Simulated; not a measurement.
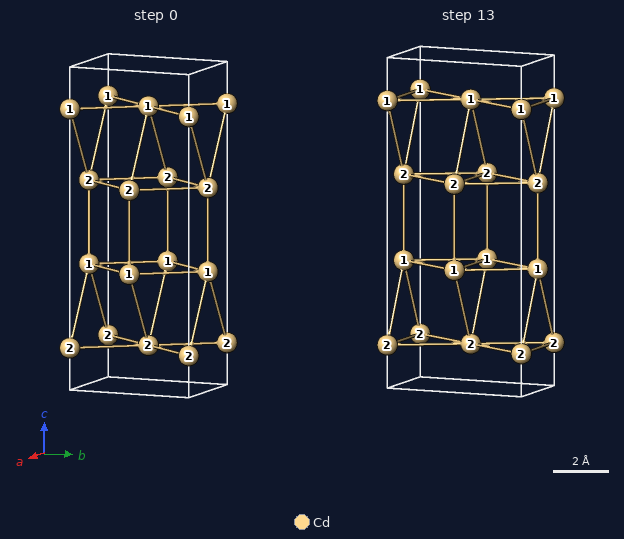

The structure of solid Cd (built on the black phosphorus_64 type) before (left) and after (right) a relaxation, at one scale.

The picture is a ball-and-stick view of the conventional cell (4 times the calculation's cell), seen slightly off an axis. Lengths and directions refer to the drawn axes.

Case: black phosphorus type (Cmce, No. 64).

The calculation used DFT PBE, scalar-relativistic, plane waves, PAW. Settings: plane-wave cutoff 420 eV; k-point mesh 20 × 20 × 20; occupations gaussian; smearing width 0.1 eV; no spin polarisation; cell and atoms relaxed; force threshold 0.01 eV/Å; at most 80 steps.

> What changed between the two?

The energy falls by 28.4 meV per atom in 10 accepted moves (13 points after the start). The largest force component goes from 0.019 to 0.0015 eV/Å. Pressure: 0.19 GPa at the start and 0.00 GPa at the end. The line search rejected the trial step at point 6 of the run, counted from 0. The SCF was repeated twice at an unchanged geometry on a basis and grid sized afresh for the cell, which shifted the energy by 0.6 meV per atom at most. The largest moves relative to the cell, 0.004 Å, are those of Cd1 and Cd2. Cd2 goes along +c. Cell: a 3.503 → 2.997 Å (−14.4 %), b 4.736 → 5.337 Å (+12.7 %), c 11.930 → 12.204 Å (+2.3 %). Volume −1.4 %. Some distances before and after: Cd1–Cd1 3.503 → 2.997 Å, Cd1–Cd1 (another image) 2.945 → 3.060 Å, Cd1–Cd2 3.102 → 3.181 Å, Cd1–Cd2 (another image) 3.356 → 3.283 Å. The space group stays Fmmm (No. 69). The run took roughly 7 core-minutes on a shared host.
